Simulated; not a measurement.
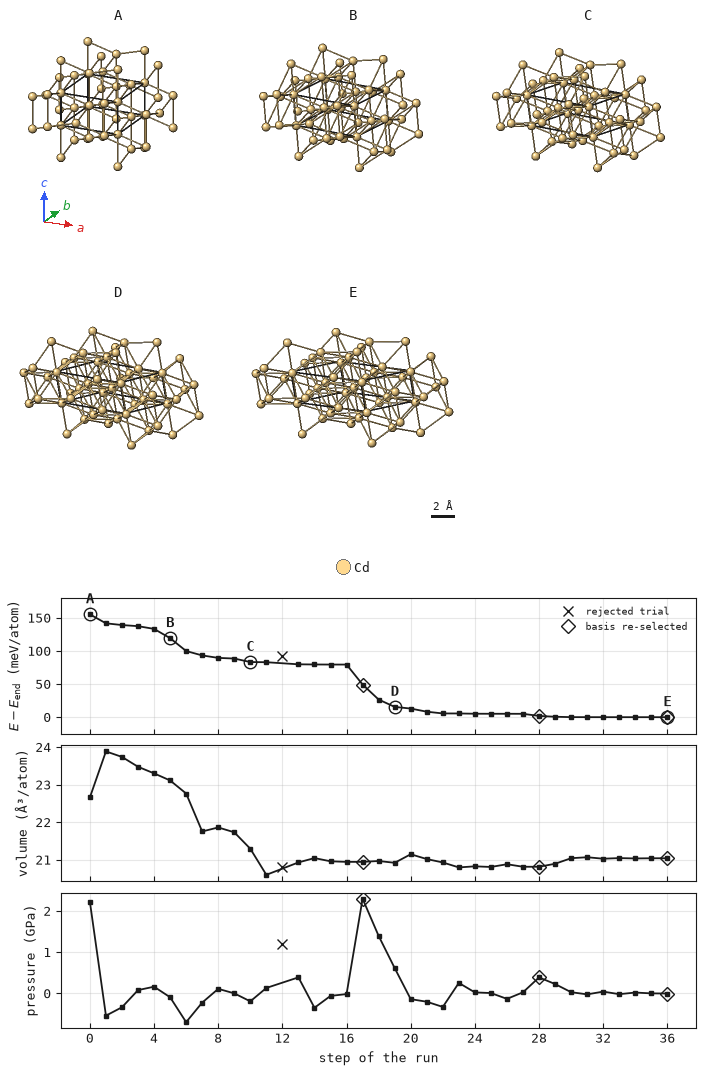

Frames of a relaxation of crystalline Cd (a generated structure, set up in I4_1/amd), marked on the history of the run. Style: ball-and-stick. Shown: the conventional cell (2 times the calculation's cell), slightly off an axis. Lengths and directions refer to the drawn axes.

Phase: beta-Sn type.

Method: DFT, PBEsol, plane waves (420 eV) with PAW, scalar-relativistic. Set-up: plane-wave cutoff 420 eV; k-point mesh 12 × 12 × 8; occupations fermi dirac; smearing width 0.1 eV; no spin polarisation; cell and atoms relaxed; force threshold 0.01 eV/Å; at most 60 steps.

**What happens along the run?**

Over 32 accepted moves (36 points after the start) the energy falls by 155 meV per atom. The largest force component goes from 0.00048 to under 0.0001 eV/Å. Pressure: 2.22 GPa at the start and 0.00 GPa at the end. The line search rejected the trial step at point 12 of the run, counted from 0. The SCF was repeated 3 times at an unchanged geometry on a basis and grid sized afresh for the cell, which shifted the energy by 30.2 meV per atom at most. The largest moves relative to the cell, 0.35 Å, are those of Cd atoms. The drawn cell changes as follows: a = b 5.496 → 6.152 Å (+11.9 %), c 3.001 → 2.915 Å (−2.9 %), α 90.0° → 103.7°, β 90.0° → 103.7°, γ 90.0° → 52.3°; the volume changes by −7.2 %. Some distances before and after: Cd–Cd 4.166 → 3.078 Å, Cd–Cd 2.849 → 3.367 Å, Cd–Cd 3.552 → 3.103 Å, Cd–Cd 2.849 → 3.106 Å. Among the angles between lasting bonds that change: Cd–Cd–Cd 94.0° → 155.8°, Cd–Cd–Cd 94.0° → 56.6°, Cd–Cd–Cd 105.3° → 90.0°. The space group (tolerance 0.01 Å) goes from I4_1/amd (No. 141) to Cmcm (No. 63). The program noted that a PAW file was made for another functional than the run's. From step 0 to 5: Cd atoms move most (0.07 Å), volume +2.0 %, energy −36.0 meV per atom. From step 5 to 10: Cd atoms move most (0.07 Å), volume −7.9 %, energy −36.1 meV per atom. From step 10 to 19: Cd atoms move most (0.12 Å), volume −1.8 %, energy −67.7 meV per atom. From step 19 to 36: Cd atoms move most (0.14 Å), volume +0.6 %, energy −15.6 meV per atom.

```json
{"step": "0", "E − E(0), meV/atom": "0.00", "largest force component, eV/Å": "0.0005", "pressure, GPa": "2.22", "volume, Å³/atom": "22.665", "note": ""}
{"step": "1", "E − E(0), meV/atom": "-13.53", "largest force component, eV/Å": "0.0036", "pressure, GPa": "-0.54", "volume, Å³/atom": "23.887", "note": ""}
{"step": "2", "E − E(0), meV/atom": "-16.14", "largest force component, eV/Å": "0.0037", "pressure, GPa": "-0.34", "volume, Å³/atom": "23.740", "note": ""}
{"step": "3", "E − E(0), meV/atom": "-17.82", "largest force component, eV/Å": "0.0024", "pressure, GPa": "0.08", "volume, Å³/atom": "23.478", "note": ""}
{"step": "4", "E − E(0), meV/atom": "-21.95", "largest force component, eV/Å": "0.0105", "pressure, GPa": "0.16", "volume, Å³/atom": "23.302", "note": ""}
{"step": "5", "E − E(0), meV/atom": "-35.95", "largest force component, eV/Å": "0.0237", "pressure, GPa": "-0.09", "volume, Å³/atom": "23.114", "note": ""}
{"step": "6", "E − E(0), meV/atom": "-55.38", "largest force component, eV/Å": "0.0393", "pressure, GPa": "-0.70", "volume, Å³/atom": "22.766", "note": ""}
{"step": "7", "E − E(0), meV/atom": "-62.03", "largest force component, eV/Å": "0.0230", "pressure, GPa": "-0.22", "volume, Å³/atom": "21.756", "note": ""}
{"step": "8", "E − E(0), meV/atom": "-65.75", "largest force component, eV/Å": "0.0138", "pressure, GPa": "0.11", "volume, Å³/atom": "21.863", "note": ""}
{"step": "9", "E − E(0), meV/atom": "-66.74", "largest force component, eV/Å": "0.0488", "pressure, GPa": "0.00", "volume, Å³/atom": "21.734", "note": ""}
{"step": "10", "E − E(0), meV/atom": "-72.04", "largest force component, eV/Å": "0.0676", "pressure, GPa": "-0.19", "volume, Å³/atom": "21.296", "note": ""}
{"step": "11", "E − E(0), meV/atom": "-72.27", "largest force component, eV/Å": "0.0642", "pressure, GPa": "0.13", "volume, Å³/atom": "20.602", "note": ""}
{"step": "13", "E − E(0), meV/atom": "-75.45", "largest force component, eV/Å": "0.0068", "pressure, GPa": "0.39", "volume, Å³/atom": "20.932", "note": ""}
{"step": "14", "E − E(0), meV/atom": "-75.70", "largest force component, eV/Å": "0.0030", "pressure, GPa": "-0.35", "volume, Å³/atom": "21.048", "note": ""}
{"step": "15", "E − E(0), meV/atom": "-75.82", "largest force component, eV/Å": "0.0032", "pressure, GPa": "-0.06", "volume, Å³/atom": "20.962", "note": ""}
{"step": "17", "E − E(0), meV/atom": "-106.01", "largest force component, eV/Å": "0.0011", "pressure, GPa": "2.30", "volume, Å³/atom": "20.947", "note": "same geometry, new basis"}
{"step": "18", "E − E(0), meV/atom": "-128.67", "largest force component, eV/Å": "0.0007", "pressure, GPa": "1.40", "volume, Å³/atom": "20.970", "note": ""}
{"step": "20", "E − E(0), meV/atom": "-142.28", "largest force component, eV/Å": "0.0022", "pressure, GPa": "-0.14", "volume, Å³/atom": "21.149", "note": ""}
{"step": "21", "E − E(0), meV/atom": "-147.04", "largest force component, eV/Å": "0.0049", "pressure, GPa": "-0.20", "volume, Å³/atom": "21.021", "note": ""}
{"step": "22", "E − E(0), meV/atom": "-149.66", "largest force component, eV/Å": "0.0055", "pressure, GPa": "-0.33", "volume, Å³/atom": "20.931", "note": ""}
{"step": "24", "E − E(0), meV/atom": "-150.10", "largest force component, eV/Å": "0.0011", "pressure, GPa": "0.03", "volume, Å³/atom": "20.828", "note": ""}
{"step": "25", "E − E(0), meV/atom": "-150.16", "largest force component, eV/Å": "0.0023", "pressure, GPa": "0.01", "volume, Å³/atom": "20.811", "note": ""}
{"step": "26", "E − E(0), meV/atom": "-150.18", "largest force component, eV/Å": "0.0005", "pressure, GPa": "-0.13", "volume, Å³/atom": "20.884", "note": ""}
{"step": "28", "E − E(0), meV/atom": "-153.42", "largest force component, eV/Å": "0.0001", "pressure, GPa": "0.39", "volume, Å³/atom": "20.817", "note": "same geometry, new basis"}
{"step": "29", "E − E(0), meV/atom": "-154.67", "largest force component, eV/Å": "0.0015", "pressure, GPa": "0.23", "volume, Å³/atom": "20.896", "note": ""}
{"step": "31", "E − E(0), meV/atom": "-155.28", "largest force component, eV/Å": "0.0003", "pressure, GPa": "-0.02", "volume, Å³/atom": "21.070", "note": ""}
{"step": "32", "E − E(0), meV/atom": "-155.31", "largest force component, eV/Å": "0.0010", "pressure, GPa": "0.04", "volume, Å³/atom": "21.031", "note": ""}
{"step": "33", "E − E(0), meV/atom": "-155.32", "largest force component, eV/Å": "0.0002", "pressure, GPa": "-0.02", "volume, Å³/atom": "21.047", "note": ""}
{"step": "35", "E − E(0), meV/atom": "-155.32", "largest force component, eV/Å": "0.0000", "pressure, GPa": "0.00", "volume, Å³/atom": "21.043", "note": ""}
{"step": "36", "E − E(0), meV/atom": "-155.36", "largest force component, eV/Å": "0.0000", "pressure, GPa": "0.00", "volume, Å³/atom": "21.043", "note": "same geometry, new basis"}
```

Time and hardware: the PBEsol relaxation behind this (2 atoms in its input) took 3 min (wall time) on 2 threads (processor not recorded). The program was a development build.
